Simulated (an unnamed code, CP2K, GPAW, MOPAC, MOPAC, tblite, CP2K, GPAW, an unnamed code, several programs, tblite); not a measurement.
# What cheap methods get right for AgI

AgI is computed with 11 methods, from the cheapest up to r2SCAN.

Computed with MOPAC, tblite, CP2K, GPAW, the unnamed code (versions at each run) (no spin polarisation, static lattice; gaps from single points on the cell relaxed beforehand with r²SCAN, unless a step's input says otherwise).

**1. Starting point**

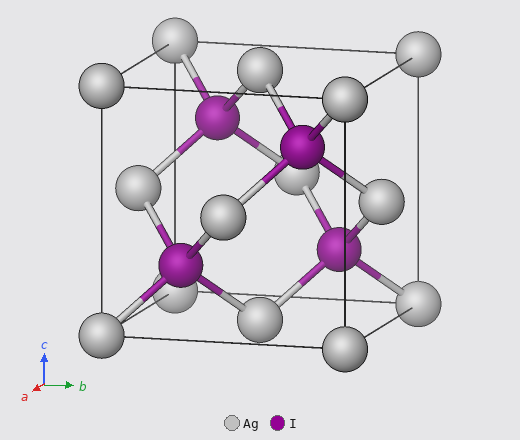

The starting structure, seen slightly off an axis (silver light grey, iodine purple). Atoms on the faces are drawn again on the opposite ones. The cell drawn here is the conventional one.

As a file:

```
Ag I
1.0
     0.00000    3.28857    3.28857
     3.28857    0.00000    3.28857
     3.28857    3.28857    0.00000
Ag I
1 1
Direct
  0.00000 0.00000 0.00000
  0.25000 0.25000 0.25000
```

The structure type (zincblende) is imposed and need not be the compound's stable one.

**2. PM6 (semi-empirical, MOPAC 23.2.5)**

The gap of PM6 and PM7 is a difference of Hartree-Fock-like orbital energies, with no screening; it often comes out too large, and it hangs on the parameters.

The input, run.mop:

```
PM6 1SCF GRADIENTS AUX(PRECISION=6) THREADS=1
crystal as a cluster of 2x2x2 conventional cells

Ag 9.865725 1 0.000000 1 -9.865725 1
I 11.510012 1 1.644287 1 -8.221437 1
Ag 3.288575 1 0.000000 1 -9.865725 1
I 4.932862 1 1.644287 1 -8.221437 1
Ag 6.577150 1 3.288575 1 -9.865725 1
I 8.221437 1 4.932862 1 -8.221437 1
Ag 9.865725 1 6.577150 1 -9.865725 1
I 11.510012 1 8.221437 1 -8.221437 1
Ag 6.577150 1 0.000000 1 -6.577150 1
I 8.221437 1 1.644287 1 -4.932862 1
Ag 9.865725 1 3.288575 1 -6.577150 1
I 11.510012 1 4.932862 1 -4.932862 1
Ag 9.865725 1 0.000000 1 -3.288575 1
I 11.510012 1 1.644287 1 -1.644287 1
Ag 0.000000 1 3.288575 1 -9.865725 1
I 1.644287 1 4.932862 1 -8.221437 1
Ag 3.288575 1 6.577150 1 -9.865725 1
I 4.932862 1 8.221437 1 -8.221437 1
Ag 6.577150 1 9.865725 1 -9.865725 1
I 8.221437 1 11.510012 1 -8.221437 1
Ag 0.000000 1 0.000000 1 -6.577150 1
I 1.644287 1 1.644287 1 -4.932862 1
Ag 3.288575 1 3.288575 1 -6.577150 1
I 4.932862 1 4.932862 1 -4.932862 1
Ag 6.577150 1 6.577150 1 -6.577150 1
I 8.221437 1 8.221437 1 -4.932862 1
Ag 9.865725 1 9.865725 1 -6.577150 1
I 11.510012 1 11.510012 1 -4.932862 1
Ag 3.288575 1 0.000000 1 -3.288575 1
I 4.932862 1 1.644287 1 -1.644287 1
Ag 6.577150 1 3.288575 1 -3.288575 1
I 8.221437 1 4.932862 1 -1.644287 1
Ag 9.865725 1 6.577150 1 -3.288575 1
I 11.510012 1 8.221437 1 -1.644287 1
Ag 6.577150 1 0.000000 1 0.000000 1
I 8.221437 1 1.644287 1 -11.510012 1
Ag 9.865725 1 3.288575 1 0.000000 1
I 11.510012 1 4.932862 1 -11.510012 1
Ag 0.000000 1 9.865725 1 -9.865725 1
I 1.644287 1 11.510012 1 -8.221437 1
Ag 0.000000 1 6.577150 1 -6.577150 1
I 1.644287 1 8.221437 1 -4.932862 1
Ag 3.288575 1 9.865725 1 -6.577150 1
I 4.932862 1 11.510012 1 -4.932862 1
Ag 0.000000 1 3.288575 1 -3.288575 1
I 1.644287 1 4.932862 1 -1.644287 1
Ag 3.288575 1 6.577150 1 -3.288575 1
I 4.932862 1 8.221437 1 -1.644287 1
Ag 6.577150 1 9.865725 1 -3.288575 1
I 8.221437 1 11.510012 1 -1.644287 1
Ag 0.000000 1 0.000000 1 0.000000 1
I 1.644287 1 1.644287 1 -11.510012 1
Ag 3.288575 1 3.288575 1 0.000000 1
I 4.932862 1 4.932862 1 -11.510012 1
Ag 6.577150 1 6.577150 1 0.000000 1
I 8.221437 1 8.221437 1 -11.510012 1
Ag 9.865725 1 9.865725 1 0.000000 1
I 11.510012 1 11.510012 1 -11.510012 1
Ag 0.000000 1 9.865725 1 -3.288575 1
I 1.644287 1 11.510012 1 -1.644287 1
Ag 0.000000 1 6.577150 1 0.000000 1
I 1.644287 1 8.221437 1 -11.510012 1
Ag 3.288575 1 9.865725 1 0.000000 1
I 4.932862 1 11.510012 1 -11.510012 1
Tv 13.154300 1 0.000000 1 0.000000 1
Tv 0.000000 1 0.000000 1 -13.154300 1
Tv 0.000000 1 13.154300 1 0.000000 1
```

Run with:

```bash
$ mopac run.mop
```

The log of the run (excerpt; [...] marks lines left out):

```text
[...]
           Empirical Formula: Ag32 I32  =    64 atoms
[...]
     SCF FIELD WAS ACHIEVED
[...]
                                                       MOPAC v23.2.5 Linux
          FINAL HEAT OF FORMATION =       7392.38816 KCAL/MOL =   30929.75207 KJ/MOL
          H.o.F. per unit cell    =        231.01213 KCAL, for 32 unit cells, unit cell = Ag1 I1
          GRADIENT NORM           =       1184.98384          =       148.12298 PER ATOM
          IONIZATION POTENTIAL    =         21.878947 EV
          HOMO LUMO ENERGIES (EV) =        -21.879-20.128
          NO. OF FILLED LEVELS    =        288
          MOLECULAR WEIGHT        =       7512.7200         POINT GROUP:  C3v
          VOLUME OF UNIT CELL     =       2276.162 CUBIC ANGSTROMS
          DENSITY                 =          5.481 GRAMS/CC
                              A   =         13.154 ANGSTROMS
                              B   =         13.154 ANGSTROMS
                              C   =         13.154 ANGSTROMS
[...]
                             CARTESIAN COORDINATES
   1   Ag        9.865725000     0.000000000    -9.865725000
   2    I       11.510012000     1.644287000    -8.221437000
   3   Ag        3.288575000     0.000000000    -9.865725000
   4    I        4.932862000     1.644287000    -8.221437000
   5   Ag        6.577150000     3.288575000    -9.865725000
   6    I        8.221437000     4.932862000    -8.221437000
   7   Ag        9.865725000     6.577150000    -9.865725000
   8    I       11.510012000     8.221437000    -8.221437000
   9   Ag        6.577150000     0.000000000    -6.577150000
  10    I        8.221437000     1.644287000    -4.932862000
  11   Ag        9.865725000     3.288575000    -6.577150000
  12    I       11.510012000     4.932862000    -4.932862000
  13   Ag        9.865725000     0.000000000    -3.288575000
[...]
              NET ATOMIC CHARGES AND DIPOLE CONTRIBUTIONS
  ATOM NO.   TYPE          CHARGE      No. of ELECS.   s-Pop       p-Pop       d-Pop
    1         Ag           0.118499       10.8815     0.79440     0.11674     9.97036
    2          I          -0.116586        7.1166     1.90711     5.20796     0.00152
    3         Ag           0.115709       10.8843     0.79473     0.11673     9.97283
    4          I          -0.117976        7.1180     1.90706     5.20940     0.00152
    5         Ag           0.118436       10.8816     0.79440     0.11674     9.97042
    6          I          -0.116548        7.1165     1.90711     5.20792     0.00152
    7         Ag           0.115695       10.8843     0.79471     0.11673     9.97287
    8          I          -0.117976        7.1180     1.90705     5.20941     0.00152
    9         Ag           0.116800       10.8832     0.79461     0.11674     9.97186
   10          I          -0.117452        7.1175     1.90708     5.20886     0.00152
   11         Ag           0.119865       10.8801     0.79424     0.11674     9.96915
   12          I          -0.116041        7.1160     1.90713     5.20740     0.00152
[...]
 * JOB ENDED NORMALLY *
[...]
```

Gap 1.75 eV. The 64 atoms of the cluster fold only a few k-points onto the zone centre, so gap and energy may not be converged in the cluster's size. The state is unphysical (a heat of formation of +116 kcal/mol an atom), so these numbers say nothing of the crystal.

**3. GFN2-xTB (tight binding, tblite 0.8.0)**

The input, run.py:

```python
import json
from ase import Atoms
from ase.build import make_supercell
from ase.units import Bohr, GPa, Hartree
from tblite.interface import Calculator

atoms = Atoms(['Ag', 'I'],
              cell=[[0.0, 3.288575, 3.288575], [3.288575, 0.0, 3.288575], [3.288575, 3.288575, 0.0]],
              scaled_positions=[[-0.0, 0.0, 0.0], [0.25, 0.25, 0.25]],
              pbc=True)
cluster = make_supercell(atoms, [[-2, 2, 2], [-2, -2, 2], [2, -2, 2]])
calc = Calculator('GFN2-xTB', cluster.numbers, cluster.positions / Bohr, lattice=cluster.cell[:] / Bohr, periodic=cluster.pbc)
calc.set('temperature', 0.02 / Hartree)
calc.set('max-iter', 150)
res = calc.singlepoint()
levels = res.get('orbital-energies') * Hartree
nv = round(res.get('orbital-occupations').sum() / 2)
cells = len(cluster) // len(atoms)
out = {'energy_per_cell': res.get('energy') * Hartree / cells, 'homo': levels[nv - 1], 'lumo': levels[nv],
       'stress': (-res.get('virial') * Hartree / cluster.get_volume() / GPa).tolist(), 'charges': res.get('charges')[:len(atoms)].tolist(), 'electrons': 2 * nv / cells}
json.dump(out, open('results.json', 'w'))
for key, value in out.items():
    print(key, value)
```

Run with:

```bash
$ python run.py
```

The log of the run:

```text
------------------------------------------------------------
  cycle        total energy    energy error   density error
------------------------------------------------------------
      1     -250.9936571424  -2.5141745E+02   1.6648909E-01
      2     -251.4733624870  -4.7970534E-01   9.9541656E-02
      3     -251.4737580872  -3.9560020E-04   3.6817609E-02
      4     -251.4740259438  -2.6785662E-04   9.0722663E-04
      5     -251.4740448576  -1.8913783E-05   4.2293460E-04
      6     -251.4740455363  -6.7878346E-07   2.1364651E-05
      7     -251.4740455680  -3.1665564E-08   3.0368105E-06
------------------------------------------------------------

energy_per_cell -213.84241653313563
homo -9.87053812740545
lumo -4.4801738948626495
stress [[2.1660127589230784, -2.972447805965501e-08, 2.9724503213854524e-08], [-2.9724478294061522e-08, 2.1660127589231872, 2.972447644555807e-08], [2.9724503201611153e-08, 2.9724476435758672e-08, 2.1660127589230407]]
charges [0.14089383369706976, -0.1408938054990631]
electrons 18.0
```

Gap 5.39 eV; pressure 2.2 GPa. The 64 atoms of the cluster fold only a few k-points onto the zone centre, so gap and energy may not be converged in the cluster's size.

Further single points at scaled volumes (the reference cell, shape and fractional coordinates held; logs not shown):

| volume (Å³/atom) | energy (meV/atom, from the lowest) |
| --- | --- |
| 31.30 | 160.9 |
| 33.43 | 62.3 |
| 35.57 | 13.1 |
| 37.70 | 0.0 |
| 39.83 | 13.0 |

A third-order Birch-Murnaghan fit gives V₀ = 37.59 Å³ an atom and B₀ = 35 GPa, with shape and fractional coordinates held.

**4. PBE/DZVP (small basis, CP2K 2026.2)**

A small atomic basis brings errors of its own in gap and pressure, and the grid adds noise to the pressure.

The input, run.inp:

```
&GLOBAL
 PROJECT run
 RUN_TYPE ENERGY_FORCE
 PRINT_LEVEL LOW
&END GLOBAL
&FORCE_EVAL
 METHOD QS
 STRESS_TENSOR ANALYTICAL
 &DFT
  BASIS_SET_FILE_NAME BASIS_MOLOPT
  POTENTIAL_FILE_NAME GTH_POTENTIALS
  &QS
   EXTRAPOLATION USE_GUESS
  &END QS
  &MGRID
   CUTOFF 350
   REL_CUTOFF 50
  &END MGRID
  &XC
   &XC_FUNCTIONAL PBE
   &END XC_FUNCTIONAL
  &END XC
  &KPOINTS
   SCHEME MONKHORST-PACK 5 5 5
   SYMMETRY F
   FULL_GRID F
  &END KPOINTS
  &SCF
   ADDED_MOS 8
   EPS_SCF 1e-6
   MAX_SCF 80
   &DIAGONALIZATION
   &END DIAGONALIZATION
   &MIXING
    METHOD BROYDEN_MIXING
    ALPHA 0.3
   &END MIXING
   &SMEAR
    METHOD FERMI_DIRAC
    ELECTRONIC_TEMPERATURE [K] 232
   &END SMEAR
   &PRINT
    &ITERATION_INFO
    &END ITERATION_INFO
   &END PRINT
  &END SCF
  &PRINT
   &BAND_STRUCTURE
    FILE_NAME bands.bs
    ADDED_MOS 6
    &KPOINT_SET
     UNITS B_VECTOR
     SPECIAL_POINT 0.00000000 0.00000000 0.00000000
     NPOINTS 0
    &END KPOINT_SET
    &KPOINT_SET
     UNITS B_VECTOR
     SPECIAL_POINT -0.50000000 -0.50000000 0.00000000
     NPOINTS 0
    &END KPOINT_SET
    &KPOINT_SET
     UNITS B_VECTOR
     SPECIAL_POINT -0.37500000 -0.37500000 0.25000000
     NPOINTS 0
    &END KPOINT_SET
    &KPOINT_SET
     UNITS B_VECTOR
     SPECIAL_POINT -0.37500000 0.00000000 0.37500000
     NPOINTS 0
    &END KPOINT_SET
    &KPOINT_SET
     UNITS B_VECTOR
     SPECIAL_POINT 0.00000000 0.00000000 0.50000000
     NPOINTS 0
    &END KPOINT_SET
    &KPOINT_SET
     UNITS B_VECTOR
     SPECIAL_POINT -0.50000000 -0.25000000 0.25000000
     NPOINTS 0
    &END KPOINT_SET
    &KPOINT_SET
     UNITS B_VECTOR
     SPECIAL_POINT 0.25000000 0.00000000 0.00000000
     NPOINTS 0
    &END KPOINT_SET
    &KPOINT_SET
     UNITS B_VECTOR
     SPECIAL_POINT 0.00000000 0.25000000 0.00000000
     NPOINTS 0
    &END KPOINT_SET
    &KPOINT_SET
     UNITS B_VECTOR
     SPECIAL_POINT 0.00000000 0.00000000 0.25000000
     NPOINTS 0
    &END KPOINT_SET
    &KPOINT_SET
     UNITS B_VECTOR
     SPECIAL_POINT 0.25000000 0.25000000 0.00000000
     NPOINTS 0
    &END KPOINT_SET
    &KPOINT_SET
     UNITS B_VECTOR
     SPECIAL_POINT 0.25000000 0.00000000 0.25000000
     NPOINTS 0
    &END KPOINT_SET
    &KPOINT_SET
     UNITS B_VECTOR
     SPECIAL_POINT 0.00000000 0.25000000 0.25000000
     NPOINTS 0
    &END KPOINT_SET
    &KPOINT_SET
     UNITS B_VECTOR
     SPECIAL_POINT 0.25000000 0.25000000 0.25000000
     NPOINTS 0
    &END KPOINT_SET
   &END BAND_STRUCTURE
  &END PRINT
 &END DFT
 &SUBSYS
  &CELL
   A 4.65074722 0.00000000 0.00000000
   B 2.32537361 4.02766524 0.00000000
   C 2.32537361 1.34255508 3.79731921
  &END CELL
  &COORD
   SCALED
   Ag -0.00000000 0.00000000 0.00000000
   I 0.25000000 0.25000000 0.25000000
  &END COORD
  &KIND Ag
   BASIS_SET DZVP-MOLOPT-SR-GTH
   POTENTIAL GTH-PBE
  &END KIND
  &KIND I
   BASIS_SET DZVP-MOLOPT-SR-GTH
   POTENTIAL GTH-PBE
  &END KIND
 &END SUBSYS
 &PRINT
  &STRESS_TENSOR
  &END STRESS_TENSOR
  &FORCES
  &END FORCES
 &END PRINT
&END FORCE_EVAL
```

Run with:

```bash
$ cp2k.psmp -i run.inp
```

The log of the run (excerpt; [...] marks lines left out):

```text
[...]
 CP2K| version string:                                       CP2K version 2026.2
[...]
                             - Atoms:                                          2
[...]
                             - Spherical basis functions:                     38
[...]
 Number of electrons:                                                         18
[...]
     1 NoMix/Diag. 0.30E+00     0.66439129       -48.5482890315 -4.85E+01
[...]
    11 Broy./Diag. 0.30E+00     0.00000008       -48.5160529761 -7.06E-06
  *** SCF run converged in    11 steps ***
[...]
  Overlap energy of the core charge distribution:               0.00000000093623
  Self energy of the core charge distribution:                -84.56657463923058
  Core Hamiltonian energy:                                     25.39580309091219
  Hartree energy:                                              18.74759516337893
  Exchange-correlation energy:                                 -8.09287659209840
  Electronic entropic energy:                                  -0.00000000000000
  Fermi energy:                                                 0.10628298210529
  Total energy:                                               -48.51605297610163
  Total energy (extrapolated to T->0):                        -48.51605297610163
[...]
 ENERGY| Total FORCE_EVAL ( QS ) energy [hartree]            -48.516051639949424
 FORCES| Atomic forces [hartree/bohr]
 FORCES|   Atom     x               y               z               |f|
 FORCES|      1  4.32389753E-09  1.83382088E-09  2.52616435E-09   5.33296308E-09
 FORCES|      2 -2.52472284E-09 -7.95107618E-10 -1.79172440E-09   3.19635697E-09
 FORCES| Sum     1.79917469E-09  1.03871326E-09  7.34439946E-10
 FORCES| Total atomic force                                       2.20348743E-09
 STRESS| Analytical stress tensor [bar]
 STRESS|                        x                   y                   z
 STRESS|      x        1.49279716332E+04   7.53647885351E-01   5.32909539374E-01
 STRESS|      y        7.53647885351E-01   1.49270991772E+04   3.07228696583E-01
 STRESS|      z        5.32909539374E-01   3.07228696583E-01   1.49268856630E+04
 STRESS| 1/3 Trace                                             1.49273188245E+04
 STRESS| Determinant                                           3.32617751839E+12
[...]
```

Gap 1.39 eV; pressure 1.5 GPa.

Further single points at scaled volumes (the reference cell, shape and fractional coordinates held; logs not shown):

| volume (Å³/atom) | energy (meV/atom, from the lowest) |
| --- | --- |
| 31.30 | 115.8 |
| 33.43 | 43.0 |
| 35.57 | 8.2 |
| 37.70 | 0.0 |
| 39.83 | 10.2 |

A third-order Birch-Murnaghan fit gives V₀ = 37.46 Å³ an atom and B₀ = 25 GPa, with shape and fractional coordinates held.

**5. PBE/single-zeta (small basis, GPAW 26.7.0)**

The input, run.py:

```python
import json
from ase import Atoms
from gpaw import GPAW, PW, FermiDirac

atoms = Atoms(['Ag', 'I'],
              cell=[[0.0, 3.288575, 3.288575], [3.288575, 0.0, 3.288575], [3.288575, 3.288575, 0.0]],
              scaled_positions=[[-0.0, 0.0, 0.0], [0.25, 0.25, 0.25]],
              pbc=True)
calc = GPAW(mode='lcao', basis='sz(dzp)', h=0.2, xc='PBE', kpts={'size': (4, 4, 4), 'gamma': True},
            occupations=FermiDirac(0.02), maxiter=100, legacy_gpaw=True, txt='gpaw.txt')
atoms.calc = calc
res = {'energy': atoms.get_potential_energy(force_consistent=True)}
res['electrons'] = calc.get_number_of_electrons()
res['k'] = calc.get_ibz_k_points().tolist()
res['levels'] = [calc.get_eigenvalues(kpt=i).tolist() for i in range(len(res['k']))]
points = [[0.0, 0.0, 0.0], [-0.5, -0.5, 0.0], [-0.375, -0.375, 0.25], [-0.375, 0.0, 0.375], [0.0, 0.0, 0.5], [-0.5, -0.25, 0.25]]
bands = calc.fixed_density(kpts=points, symmetry='off', txt='bands.txt')
res['points'] = [bands.get_eigenvalues(kpt=i).tolist() for i in range(len(points))]
json.dump(res, open('results.json', 'w'))
print('free energy (eV):', round(res['energy'], 5))
```

Run with:

```bash
$ python run.py
```

The log of the run (excerpt; [...] marks lines left out):

```text
[...]
    cutoffs:
[...]
  Total Charge: 0.000000
[...]
Number of atoms: 2
[...]
Number of bands in calculation: 16
Number of valence electrons: 24
[...]
iter:   1    -3.596861        c
[...]
iter:   7    -3.379366c       c -4.48c
Converged after 7 iterations.
Dipole moment: (-5.948352, -5.948352, -5.948352) |e|*Ang
Energy contributions relative to reference atoms: (reference = -338138.622020)
Kinetic:        +28.169589
Potential:      -24.379447
External:        +0.000000
XC:              -7.175888
Entropy (-ST):   -0.000000
Local:           +0.006379
SIC:             +0.000000
--------------------------
Free energy:     -3.379366
Extrapolated:    -3.379366
[...]
 Kpt  Band  Eigenvalues  Occupancy
  0    10      3.03425    2.00000
  0    11      3.03482    2.00000
  0    12      4.13013    0.00000
  0    13      9.74348    0.00000
  1    10      2.24526    2.00000
  1    11      2.24551    2.00000
  1    12      6.22975    0.00000
  1    13      8.01498    0.00000
Fermi level: 3.70901
Gap: 1.095 eV
Transition (v -> c):
  (s=0, k=0, n=11, [0.00, 0.00, 0.00]) -> (s=0, k=0, n=12, [0.00, 0.00, 0.00])
No difference between direct/indirect transitions
free energy (eV): -3.37937
```

Run time: 6.8 s. Hardware: 1 thread of Arm Neoverse V1, shared host; peak memory 0.16 GiB.

Gap 1.10 eV.

[end of part 1 of 2]
